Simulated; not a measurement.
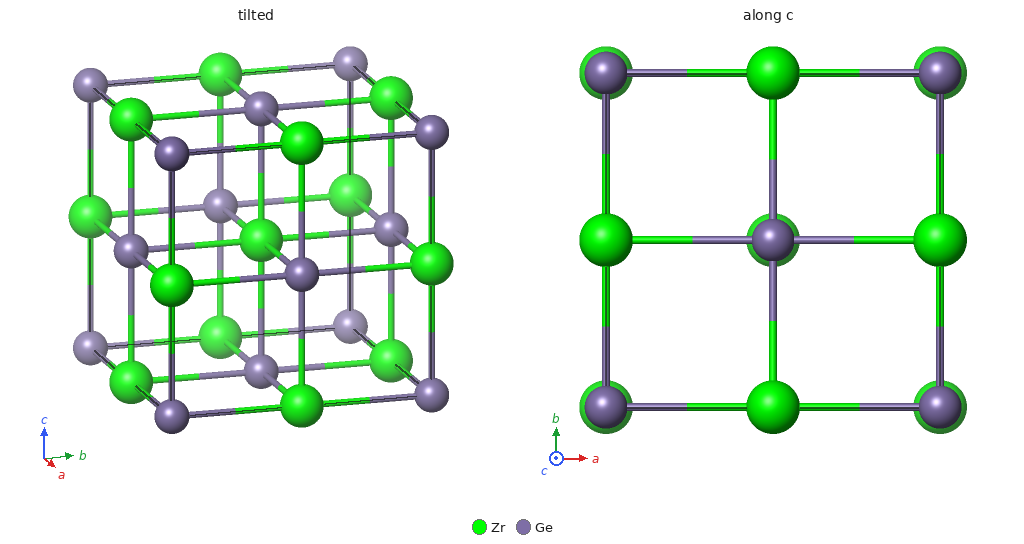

We look at a ball-and-stick model of the crystal slightly off an axis and along the c axis. The wireframe shows the conventional unit cell. Cell: a = 5.48 Å, b = 5.48 Å, c = 5.48 Å, α = 90.00°, β = 90.00°, γ = 90.00°.

The initial geometry was a structure type filled with these elements by a generator (whether the compound takes this form wasn't checked). Earlier steps of the study may have refined or changed the cell and positions. It was the input of a calculation with the program.

Q: What is this?

A: The formula is ZrGe. The symmetry is that of Fm-3m (No. 225), on a face-centred cubic lattice. The arrangement is known as rock salt (NaCl type). With Z = 4, the cell contains 4 Zr, 4 Ge. About every Zr there are six Ge in an octahedral arrangement at about 2.7 Å. The neighbours of Ge are six Zr in an octahedral arrangement at about 2.7 Å. The bonds build a three-dimensional framework.

Calculation details: DFT PBE, scalar-relativistic, plane waves, PAW; a 420 eV plane-wave basis, k-points about 0.11 Å⁻¹ apart, Gaussian smearing of 0.1 eV, no spin polarisation.

Q: Metal or not?

A: A metal: bands cross the Fermi level.

Q: State the Bader charges by element.

A: Zr +1.41 e; Ge -1.41 e.

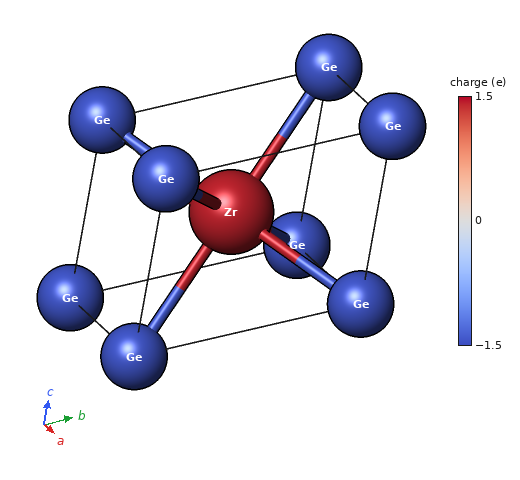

The atoms coloured by those charges. The run's cell of 2 atoms is drawn, so axes and origin can differ from the first picture.

Q: Can this geometry be taken as optimised?

A: Yes. All forces vanish to within 0.01 eV/Å. The pressure is 0.0 GPa, close to zero.

The PBE single point behind this (2 atoms in its input) needed 25 s of wall time on one thread of Arm Neoverse V2, with a peak memory of 0.43 GiB. Launch command: `dft run input.yaml --threads 1 --pin off --max-ram 3072MiB --backend cpu --events-out ev --progress --plain --runs-dir out`. The host was shared with other jobs. The program was a development build.
